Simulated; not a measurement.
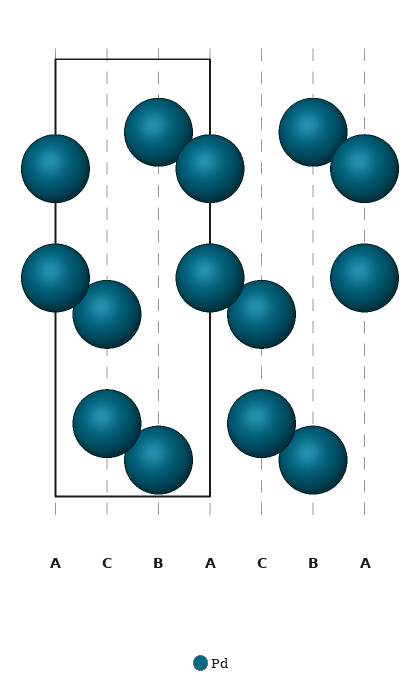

The picture looks along a close-packed row of the hexagonal mesh; [111] points upwards. The dashed lines mark the three columns A (0, 0), B (1/3, 2/3) and C (2/3, 1/3). The box is the hexagonal cell of the face-centred cubic lattice. The sequence starts with the first layer at or above the cell's origin.

The compound is Pd, taken as the input geometry of an electronic-structure calculation (not necessarily at equilibrium); the starting structure was generated, so it need not be a known form of this composition.

Question: Give the sequence of layers in one repeat, with element and column.

Answer: Pd(B) – Pd(C) – Pd(C) – Pd(A) – Pd(A) – Pd(B) (six layers in 9.73 Å).

The calculation behind this (2 atoms in its input) took 6.6 s on 2 threads (processor not recorded). The program was a development build.
